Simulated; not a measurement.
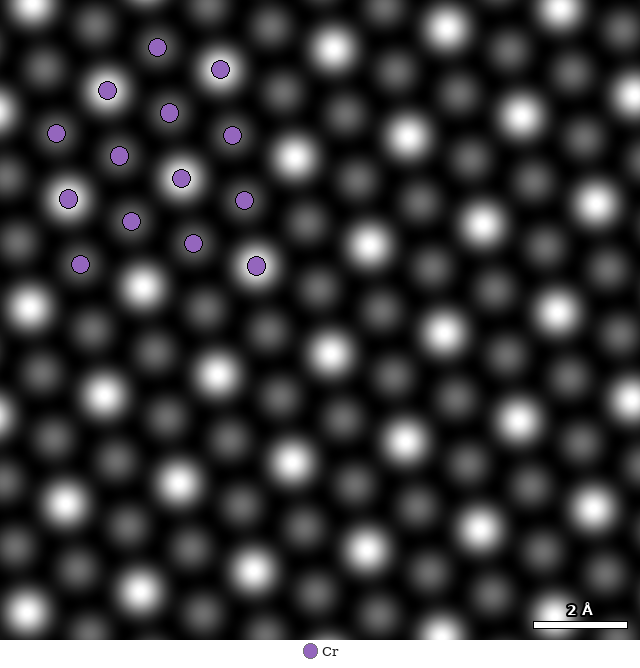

Z-contrast image of Cr (P6_3/mmc, No. 194) along [001]. The image is simulated as a sum over atoms of Z^1.8, blurred by a 0.86 Å probe (no channelling). The probe carries 15 % of its weight in a tail 2.5 times as wide. Atomic positions: the geometry relaxed with the program, DFT, RPBE, plane waves (420 eV) with PAW, scalar-relativistic; the starting structure was generated, so it need not be a known form of this composition.

Coloured dots in one corner mark the columns of the model.

Describe what the image shows.

Answer. The columns repeat on a hexagonal net with a repeat of 2.52 Å (plane group p6mm). The brightest columns hold 2 Cr per repeat; in falling brightness follow 1 Cr (about 40 %). Brightness is counted from the darkest point of the image. The shortest distance between visible columns is 1.45 Å in projection. Along the beam the structure repeats every 8.85 Å (by the cell; the image doesn't show it).

```tsv
column	atoms along the beam per repeat	peak brightness
Cr	2 Cr	100 %
Cr	1 Cr	40 %
```

The RPBE relaxation behind this (4 atoms in its input) took 30 s on 2 threads (processor not recorded). The program was a development build.
